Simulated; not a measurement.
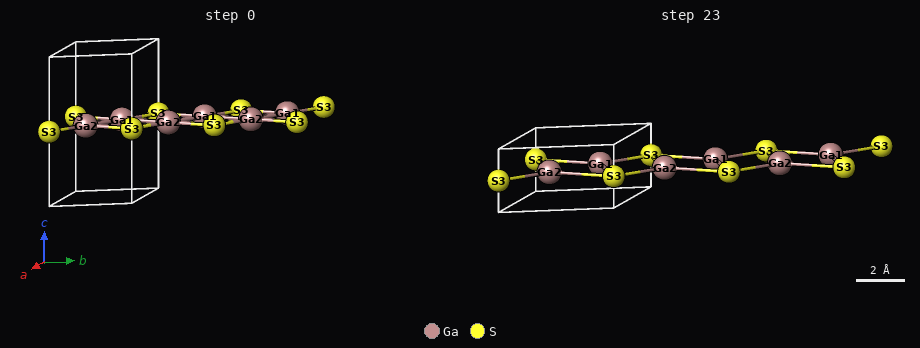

The structure of a crystal of Ga2S (a generated structure, set up in P6/mmm) (coarse preliminary run) before (left) and after (right) a relaxation, at one scale.

Style: ball-and-stick. Shown: the cell of the calculation, repeated 1 × 3 × 1 with one cell outlined, slightly off an axis.

Method: DFT PBE, scalar-relativistic, plane waves, PAW.

Input file:
```yaml
crystal:
  lattice:
    - [3.51735688, 0.0, 0.0]
    - [-1.75867844, 3.04612042, 0.0]
    - [0.0, 0.0, 6.34521217]
  atoms:
    - { symbol: Ga, position: [0.33333333, 0.66666667, 0.5] }
    - { symbol: Ga, position: [0.66666667, 0.33333333, 0.5] }
    - { symbol: S, position: [0.0, 0.0, 0.5] }
basis:
  ecutwfc: 420
kpoints:
  mp_grid: { grid: [6, 6, 4] }
hamiltonian:
  xc: pbe
scf:
  occupations: { method: gaussian, width: 0.1 }
  lower_state_search: "off"
output:
  forces: true
  stress: true
  eigenvalues: true
relax:
  adjacent_minimum: "off"
  f_tol: 0.04
  max_steps: 70
  cell: { stress_tol: 0.4 }
```

Launched with:
```bash
dft run input.yaml --threads 1 --pin off --max-ram 2048MiB --backend cpu --events-out ev --progress --plain --runs-dir out
```

Question: Describe what moved and what it gained.

Answer: No atom moves by more than 0.005 Å relative to the cell. The volume changes by −17.4 %, with a = b 3.517 → 4.904 Å (+39.4 %), c 6.345 → 2.696 Å (−57.5 %). Some distances before and after: S3–S3 6.345 → 2.696 Å, Ga1–Ga2 2.031 → 2.831 Å, Ga1–S3 2.031 → 2.831 Å. Near contacts open: Ga1–Ga2 (2.03 → 2.83 Å). The space group stays P6/mmm (No. 191). Over 20 accepted moves (23 points after the start) the energy falls by 4657 meV per atom. All forces vanish by symmetry, so only the cell relaxes. Pressure: 93.92 GPa at the start and −0.12 GPa at the end. The line search rejected the trial step at point 20 of the run, counted from 0. The SCF was repeated twice at an unchanged geometry on a basis and grid sized afresh for the cell, which shifted the energy by 143 meV per atom at most.

Timing: the PBE cell relaxation behind this (3 atoms in its input) took 38 s of wall time on one thread of Intel Xeon Platinum 8488C (Sapphire Rapids), with a peak memory of 0.4 GiB. The host was shared, and the program was a development build.
